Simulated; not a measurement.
## Geometry relaxation of Ba20O (part 3 of 3)

Continued. System: Ba20O (slab, 21 atoms in the cell). Method: DFT PBE, scalar-relativistic, plane waves, PAW, no spin polarisation; cutoff 420 eV, 2×2×1 k-mesh, Fermi–Dirac smearing of 0.05 eV. The input holds or restrains some coordinates. Forces given for the steps count only the free coordinates. It belongs to a series of runs on one base structure; here: start relaxed.

Geometry of the input (Å; fractional positions):
```
10.0400  0.0000  0.0000
5.0200  7.0994  0.0000
0.0000  0.0000  25.1987
Ba 0.0000  0.0000  0.0397
Ba 0.5000  0.0000  0.0397
Ba 0.0000  0.5000  0.0397
Ba 0.5000  0.5000  0.0397
Ba -0.2500  0.5000  0.1806
Ba 0.2500  0.5000  0.1806
Ba -0.2500  1.0000  0.1806
Ba 0.2500  1.0000  0.1806
Ba 0.0000  0.0000  0.3214
Ba 0.5000  0.0000  0.3214
Ba 0.0000  0.5000  0.3214
Ba 0.5000  0.5000  0.3214
Ba -0.2500  0.5000  0.4623
Ba 0.2500  0.5000  0.4623
Ba -0.2500  1.0000  0.4623
Ba 0.2500  1.0000  0.4623
Ba 0.0000  0.0000  0.6032
Ba 0.5000  0.0000  0.6032
Ba 0.0000  0.5000  0.6032
Ba 0.5000  0.5000  0.6032
O  0.3110  0.8481  0.6623
```

**Trajectory as extended XYZ, continued**
```
21
Lattice="10.0400 0.0000 0.0000 5.0200 7.0994 0.0000 0.0000 0.0000 25.1987" Properties=species:S:1:pos:R:3:forces:R:3 step=3 energy=-119557.38222
Ba    0.0000    0.0000    1.0000   -0.0005  -0.0002   0.0485
Ba    5.0200    0.0000    1.0000    0.0006  -0.0002   0.0487
Ba    2.5100    3.5497    1.0000    0.0000  -0.0010   0.0491
Ba    7.5300    3.5497    1.0000   -0.0001   0.0010   0.0481
Ba   -0.0001    3.5497    4.5384   -0.0004   0.0003  -0.0443
Ba    5.0201    3.5495    4.5383    0.0003  -0.0007  -0.0445
Ba    2.5100    7.0987    4.5392   -0.0001  -0.0033  -0.0426
Ba    7.5300    7.1000    4.5381    0.0000   0.0031  -0.0444
Ba   -0.0014   -0.0006    8.0980   -0.0065  -0.0028  -0.0090
Ba    5.0214   -0.0005    8.0980    0.0068  -0.0020  -0.0079
Ba    2.5100    3.5505    8.1004   -0.0004   0.0036   0.0096
Ba    7.5301    3.5493    8.1003    0.0006   0.0002   0.0071
Ba    0.0067    3.5497   11.6537    0.0292   0.0094   0.0135
Ba    5.0134    3.5455   11.6516   -0.0290  -0.0198   0.0098
Ba    2.5110    7.0891   11.6603   -0.0016  -0.0630   0.0265
Ba    7.5317    7.1073   11.6259    0.0081   0.0371  -0.1004
Ba    0.2275   -0.1077   15.3412    0.7299  -0.2207   0.5185
Ba    4.8288   -0.0825   15.2966   -0.7760  -0.2231   0.4066
Ba    2.5106    3.5420   15.1886    0.0041   0.0414  -0.0899
Ba    7.5140    3.8081   15.3565   -0.0109   0.2374   0.4253
O     7.3562    5.9679   16.3015    0.0457   0.2024  -1.2285
21
Lattice="10.0400 0.0000 0.0000 5.0200 7.0994 0.0000 0.0000 0.0000 25.1987" Properties=species:S:1:pos:R:3:forces:R:3 step=4 energy=-119557.74239
Ba    0.0000    0.0000    1.0000    0.0000  -0.0001   0.0423
Ba    5.0200    0.0000    1.0000    0.0001  -0.0002   0.0425
Ba    2.5100    3.5497    1.0000    0.0000  -0.0007   0.0424
Ba    7.5300    3.5497    1.0000   -0.0001   0.0011   0.0418
Ba   -0.0002    3.5497    4.5307   -0.0007   0.0004  -0.0329
Ba    5.0202    3.5494    4.5306    0.0006  -0.0004  -0.0331
Ba    2.5100    7.0981    4.5314    0.0000  -0.0032  -0.0346
Ba    7.5300    7.1005    4.5304   -0.0001   0.0020  -0.0337
Ba   -0.0033   -0.0013    8.0954   -0.0102  -0.0020  -0.0173
Ba    5.0233   -0.0010    8.0955    0.0106  -0.0006  -0.0164
Ba    2.5099    3.5510    8.1014   -0.0003   0.0000   0.0083
Ba    7.5302    3.5489    8.1013    0.0002   0.0028   0.0087
Ba    0.0088    3.5502   11.6584    0.0038  -0.0011   0.0209
Ba    5.0112    3.5409   11.6566   -0.0020  -0.0237   0.0206
Ba    2.5103    7.0781   11.6731   -0.0014  -0.0389   0.0631
Ba    7.5317    7.1124   11.6093   -0.0006   0.0208  -0.0628
Ba    0.3233   -0.1185   15.4147   -0.0112   0.1309   0.1350
Ba    4.7194   -0.1015   15.3504   -0.5538  -0.1250   0.2447
Ba    2.5109    3.5642   15.1730    0.0062   0.1136  -0.0797
Ba    7.5162    3.7975   15.4218    0.0243  -0.4629   0.0886
O     7.3681    5.9972   16.1093    0.5347   0.3876  -0.4491
21
Lattice="10.0400 0.0000 0.0000 5.0200 7.0994 0.0000 0.0000 0.0000 25.1987" Properties=species:S:1:pos:R:3:forces:R:3 step=5 energy=-119557.94295
Ba    0.0000    0.0000    1.0000    0.0005  -0.0001   0.0335
Ba    5.0200    0.0000    1.0000   -0.0003  -0.0001   0.0335
Ba    2.5100    3.5497    1.0000   -0.0002  -0.0008   0.0332
Ba    7.5300    3.5497    1.0000   -0.0001   0.0016   0.0326
Ba   -0.0006    3.5497    4.5202   -0.0010  -0.0004  -0.0170
Ba    5.0204    3.5492    4.5200    0.0007   0.0003  -0.0170
Ba    2.5099    7.0970    4.5195    0.0000  -0.0026  -0.0237
Ba    7.5299    7.1010    4.5193   -0.0002   0.0009  -0.0198
Ba   -0.0083   -0.0023    8.0894   -0.0137   0.0002  -0.0201
Ba    5.0272   -0.0016    8.0894    0.0131   0.0010  -0.0202
Ba    2.5095    3.5504    8.1031    0.0000  -0.0066   0.0070
Ba    7.5298    3.5492    8.1031   -0.0009   0.0073   0.0068
Ba    0.0059    3.5491   11.6654   -0.0187  -0.0292   0.0169
Ba    5.0122    3.5332   11.6658    0.0177  -0.0161   0.0161
Ba    2.5059    7.0671   11.6966    0.0074  -0.0123   0.0697
Ba    7.5278    7.1172   11.5924   -0.0204   0.0040  -0.0094
Ba    0.3568   -0.0785   15.4628   -0.1265   0.0644  -0.0149
Ba    4.6093   -0.1061   15.3992   -0.1293  -0.0047   0.0764
Ba    2.5096    3.6128   15.1524    0.0006   0.1514  -0.0534
Ba    7.5267    3.7011   15.4716   -0.0538  -0.1424   0.0261
O     7.4482    6.0277   15.9342    0.3257  -0.0158  -0.1555
21
Lattice="10.0400 0.0000 0.0000 5.0200 7.0994 0.0000 0.0000 0.0000 25.1987" Properties=species:S:1:pos:R:3:forces:R:3 step=6 energy=-119557.99430
Ba    0.0000    0.0000    1.0000    0.0042  -0.0005   0.0122
Ba    5.0200    0.0000    1.0000   -0.0050  -0.0005   0.0115
Ba    2.5100    3.5497    1.0000   -0.0005  -0.0008   0.0164
Ba    7.5300    3.5497    1.0000   -0.0006   0.0010   0.0167
Ba   -0.0014    3.5437    4.5013    0.0008  -0.0010   0.0060
Ba    5.0190    3.5442    4.5014   -0.0013  -0.0007   0.0063
Ba    2.5081    7.0898    4.4807   -0.0004   0.0002  -0.0046
Ba    7.5294    7.0966    4.4993    0.0000  -0.0016   0.0046
Ba   -0.0481   -0.0178    8.0565   -0.0080   0.0005   0.0043
Ba    5.0615   -0.0158    8.0611    0.0073   0.0004   0.0069
Ba    2.5062    3.5116    8.1033   -0.0005  -0.0053   0.0022
Ba    7.5281    3.5584    8.0865    0.0007   0.0071  -0.0079
Ba   -0.0320    3.4936   11.6562   -0.0052  -0.0057  -0.0104
Ba    5.0447    3.4815   11.6495    0.0037  -0.0077  -0.0146
Ba    2.5109    7.0062   11.7632   -0.0005   0.0022  -0.0529
Ba    7.5141    7.0971   11.5434   -0.0044  -0.0086  -0.0045
Ba    0.4106    0.0074   15.4054   -0.0663   0.0080  -0.0044
Ba    4.5641   -0.0296   15.3634    0.0332   0.0150   0.0299
Ba    2.5206    3.7875   15.0556   -0.0115   0.0423   0.0157
Ba    7.5122    3.6621   15.4523   -0.0262  -0.0038   0.0108
O     7.4884    6.0092   15.7904    0.0808  -0.0405  -0.0432
21
Lattice="10.0400 0.0000 0.0000 5.0200 7.0994 0.0000 0.0000 0.0000 25.1987" Properties=species:S:1:pos:R:3:forces:R:3 step=7 energy=-119558.00275
Ba    0.0000    0.0000    1.0000    0.0060  -0.0008   0.0063
Ba    5.0200    0.0000    1.0000   -0.0075  -0.0009   0.0052
Ba    2.5100    3.5497    1.0000   -0.0006  -0.0009   0.0121
Ba    7.5300    3.5497    1.0000   -0.0008   0.0004   0.0163
Ba    0.0015    3.5379    4.4984   -0.0003  -0.0003   0.0009
Ba    5.0148    3.5393    4.4990    0.0004  -0.0005   0.0012
Ba    2.5072    7.0874    4.4677    0.0002  -0.0003  -0.0008
Ba    7.5292    7.0884    4.4958   -0.0003  -0.0002   0.0003
Ba   -0.0552   -0.0229    8.0366   -0.0002  -0.0003   0.0010
Ba    5.0674   -0.0200    8.0401   -0.0004  -0.0014   0.0011
Ba    2.5045    3.4981    8.0931    0.0004  -0.0005  -0.0029
Ba    7.5277    3.5609    8.0701   -0.0003   0.0007   0.0010
Ba   -0.0266    3.4660   11.6366    0.0048  -0.0065  -0.0053
Ba    5.0342    3.4599   11.6336   -0.0059  -0.0060  -0.0059
Ba    2.5075    6.9918   11.7022   -0.0006   0.0004  -0.0100
Ba    7.5191    7.0632   11.5249   -0.0001  -0.0073   0.0062
Ba    0.4075    0.0241   15.3540    0.0131   0.0025  -0.0094
Ba    4.5906    0.0158   15.3443   -0.0112   0.0060  -0.0042
Ba    2.5048    3.8328   15.0612   -0.0007   0.0086   0.0012
Ba    7.5156    3.6858   15.4221    0.0004  -0.0071  -0.0038
O     7.5169    6.0339   15.6922    0.0036   0.0144  -0.0104
21
Lattice="10.0400 0.0000 0.0000 5.0200 7.0994 0.0000 0.0000 0.0000 25.1987" Properties=species:S:1:pos:R:3:forces:R:3 step=8 energy=-119558.00583
Ba    0.0000    0.0000    1.0000    0.0074  -0.0013  -0.0010
Ba    5.0200    0.0000    1.0000   -0.0092  -0.0013  -0.0020
Ba    2.5100    3.5497    1.0000   -0.0005  -0.0011   0.0067
Ba    7.5300    3.5497    1.0000   -0.0010  -0.0002   0.0125
Ba    0.0026    3.5316    4.4922   -0.0015   0.0003  -0.0018
Ba    5.0133    3.5332    4.4934    0.0018  -0.0003  -0.0026
Ba    2.5070    7.0832    4.4544    0.0005  -0.0016   0.0025
Ba    7.5288    7.0805    4.4888   -0.0002   0.0012  -0.0024
Ba   -0.0593   -0.0319    8.0139    0.0049  -0.0005   0.0000
Ba    5.0714   -0.0300    8.0160   -0.0041  -0.0011  -0.0015
Ba    2.5048    3.4835    8.0725    0.0009   0.0021  -0.0079
Ba    7.5273    3.5568    8.0542   -0.0009  -0.0050   0.0024
Ba   -0.0125    3.4341   11.6047    0.0114   0.0006  -0.0001
Ba    5.0208    3.4344   11.6057   -0.0081   0.0006   0.0021
Ba    2.5059    6.9779   11.6495   -0.0016   0.0006   0.0077
Ba    7.5248    7.0246   11.4988    0.0030  -0.0133  -0.0027
Ba    0.4191    0.0672   15.2818    0.0106  -0.0082   0.0003
Ba    4.5947    0.0689   15.2945    0.0211   0.0162  -0.0121
Ba    2.5012    3.8900   15.0450    0.0055  -0.0015   0.0013
Ba    7.5305    3.7194   15.3737   -0.0049  -0.0182  -0.0079
O     7.5325    6.0678   15.5978   -0.0352   0.0320   0.0066
21
Lattice="10.0400 0.0000 0.0000 5.0200 7.0994 0.0000 0.0000 0.0000 25.1987" Properties=species:S:1:pos:R:3:forces:R:3 step=9 energy=-119558.00801
Ba    0.0000    0.0000    1.0000    0.0075  -0.0017  -0.0089
Ba    5.0200    0.0000    1.0000   -0.0084  -0.0017  -0.0091
Ba    2.5100    3.5497    1.0000   -0.0004  -0.0020   0.0003
Ba    7.5300    3.5497    1.0000   -0.0004  -0.0003   0.0029
Ba    0.0006    3.5251    4.4824   -0.0026   0.0000  -0.0012
Ba    5.0172    3.5258    4.4825    0.0033  -0.0006  -0.0016
Ba    2.5089    7.0748    4.4457    0.0008  -0.0023   0.0039
Ba    7.5290    7.0745    4.4774   -0.0001   0.0025  -0.0024
Ba   -0.0513   -0.0435    7.9932    0.0028  -0.0018  -0.0004
Ba    5.0693   -0.0437    7.9905   -0.0022  -0.0027  -0.0022
Ba    2.5089    3.4749    8.0393    0.0012  -0.0013  -0.0050
Ba    7.5280    3.5370    8.0442    0.0004  -0.0011   0.0058
Ba    0.0240    3.4073   11.5786    0.0079  -0.0031   0.0008
Ba    4.9946    3.4152   11.5837   -0.0092  -0.0008  -0.0005
Ba    2.5052    6.9753   11.6115    0.0003   0.0081   0.0062
Ba    7.5365    6.9692   11.4655    0.0011  -0.0055   0.0153
Ba    0.4183    0.1114   15.2215    0.0292   0.0036   0.0025
Ba    4.6075    0.1345   15.2413   -0.0172  -0.0152  -0.0107
Ba    2.5003    3.9446   15.0422    0.0002  -0.0066   0.0055
Ba    7.5324    3.7696   15.3221    0.0161   0.0014  -0.0082
O     7.5425    6.1226   15.5128   -0.0304   0.0310   0.0069
21
Lattice="10.0400 0.0000 0.0000 5.0200 7.0994 0.0000 0.0000 0.0000 25.1987" Properties=species:S:1:pos:R:3:forces:R:3 step=10 energy=-119558.00976
Ba    0.0000    0.0000    1.0000    0.0059  -0.0022  -0.0152
Ba    5.0200    0.0000    1.0000   -0.0047  -0.0022  -0.0135
Ba    2.5100    3.5497    1.0000    0.0002  -0.0025  -0.0018
Ba    7.5300    3.5497    1.0000    0.0009  -0.0009  -0.0096
Ba   -0.0064    3.5175    4.4739   -0.0021   0.0003   0.0011
Ba    5.0290    3.5160    4.4725    0.0026  -0.0002   0.0012
Ba    2.5130    7.0604    4.4438    0.0003  -0.0027  -0.0014
Ba    7.5298    7.0723    4.4645    0.0000   0.0015   0.0007
Ba   -0.0397   -0.0599    7.9778    0.0014  -0.0013   0.0041
Ba    5.0664   -0.0640    7.9689   -0.0015   0.0005   0.0053
Ba    2.5156    3.4595    8.0024   -0.0008   0.0000  -0.0029
Ba    7.5307    3.5165    8.0478   -0.0004  -0.0057   0.0043
Ba    0.0729    3.3800   11.5584    0.0087   0.0119   0.0018
Ba    4.9532    3.3987   11.5652   -0.0067   0.0068   0.0048
Ba    2.5053    6.9932   11.5783   -0.0012  -0.0026   0.0095
Ba    7.5455    6.9089   11.4570   -0.0002  -0.0056   0.0084
Ba    0.4172    0.1783   15.1744    0.0274  -0.0034   0.0097
Ba    4.6129    0.1925   15.1896   -0.0073   0.0133   0.0038
Ba    2.5002    4.0100   15.0612    0.0088  -0.0099  -0.0024
Ba    7.5451    3.8321   15.2682   -0.0051   0.0000  -0.0054
O     7.5424    6.1901   15.4414   -0.0260   0.0050  -0.0023
```

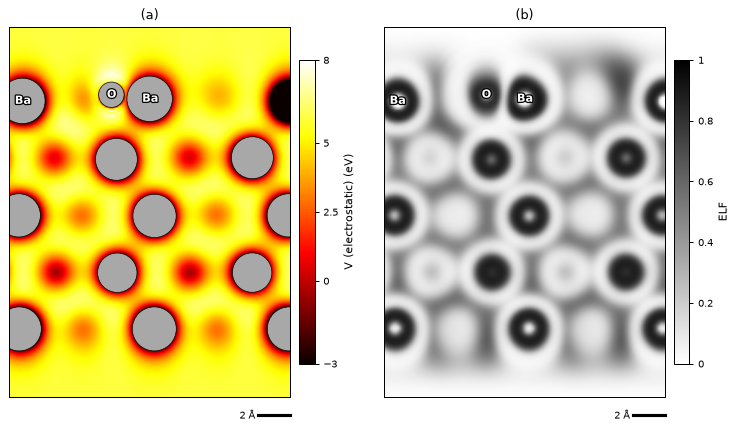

*(a) electrostatic potential energy of an electron; (b) electron localisation function on the (11̄0) plane of the calculation cell, a cut from vacuum to vacuum. Grey discs, where drawn, cover atomic cores.*

Atoms in the plane: Ba and O. Ba–O (2.38 Å): the ELF is about 0.25 at the midpoint (no shared pair; the contact is polar). The strong features right at Ba lie inside the PAW spheres (semicore, d or f shells) and say nothing about bonding. The fields are those of the smooth PAW valence density.

**Key numbers**

```csv
quantity,value
outcome,converged under the restraints of the input
electrons treated,206
free energy,−119558.0098 eV
Fermi energy,3.536 eV
final volume,1796.10 Å³
"largest force (length of the vector) at the end, held atoms and coordinates included",0.029 eV/Å
hardware,"4 threads of AMD EPYC (Zen 5), 16 GiB of memory available, shared host"
wall time,64 s (CPU time 4 min)
peak memory,5 GiB
```

**Remarks**

Warnings of the run: the exchange-correlation potential is rough where the density is thin. The input asks for low accuracy.
